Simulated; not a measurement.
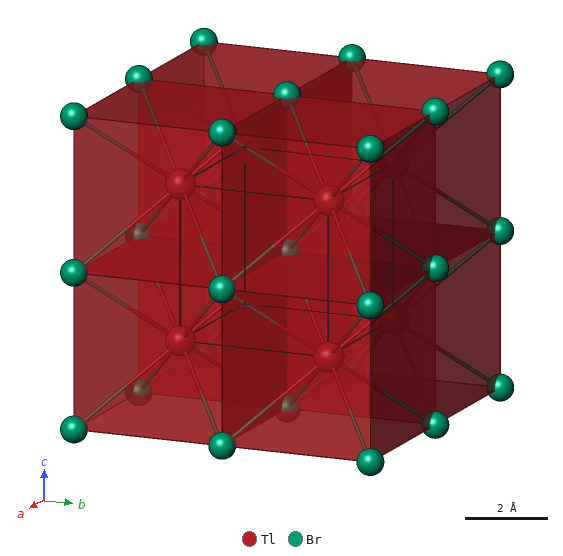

The crystal in a polyhedral representation, seen slightly off an axis. The edges of the conventional unit cell are marked. A few atoms beyond the faces are included.

TlBr, caesium chloride (CsCl, B2) type, space group Pm-3m (No. 221), a = 3.995 Å, b = 3.995 Å, c = 3.995 Å, α = 90.00°, β = 90.00°, γ = 90.00°. Origin of the cell: a structure type filled with these elements by a generator (whether the compound takes this form wasn't checked). Earlier steps of the study may have refined or changed the cell and positions. It was the input of a calculation with the program.

This one geometry was computed with an electronic-structure code (DFT, plane waves, PAW) at five levels of theory: r2SCAN, PBE with spin-orbit coupling, PBE0, HSE06 and PBE. It was relaxed beforehand with r2SCAN.

Question: How does the band gap change with the level of theory?

Answer: PBE with spin-orbit coupling: a gap of 1.29 eV, indirect; PBE: a gap of 1.88 eV, direct; r2SCAN: a gap of 2.33 eV, direct; HSE06: a gap of 2.58 eV, direct; PBE0: a gap of 3.22 eV, direct.

Question: Collect the results in a table.

Answer:
| level | cutoff (eV) | k-mesh of the run's cell | gap (eV) | pressure (GPa) |
| --- | --- | --- | --- | --- |
| r2SCAN | 500 | 6×6×6 | 2.33 | 0.0 |
| PBE with spin-orbit coupling | 420 | 6×6×6 | 1.29 | 0.8 |
| PBE0 | 420 | 4×4×4 | 3.22 | 0.7 |
| HSE06 | 420 | 4×4×4 | 2.58 | 0.7 |
| PBE | 420 | 6×6×6 | 1.88 | 1.0 |

Gaps are taken on the k-mesh, the band path or extra points of each run.

Time and hardware: 5 timed runs behind this (inputs of 2 atoms) took 1.5 to 22 s of wall time each (median 4.7 s), on 2 threads (processor not recorded). Among them: PBE band structure, 1.5 s; r2SCAN single point, 2.3 s; PBE0 single point, 21 s; HSE06 single point, 22 s. Each time covers all that its run computed. The program was a development build.
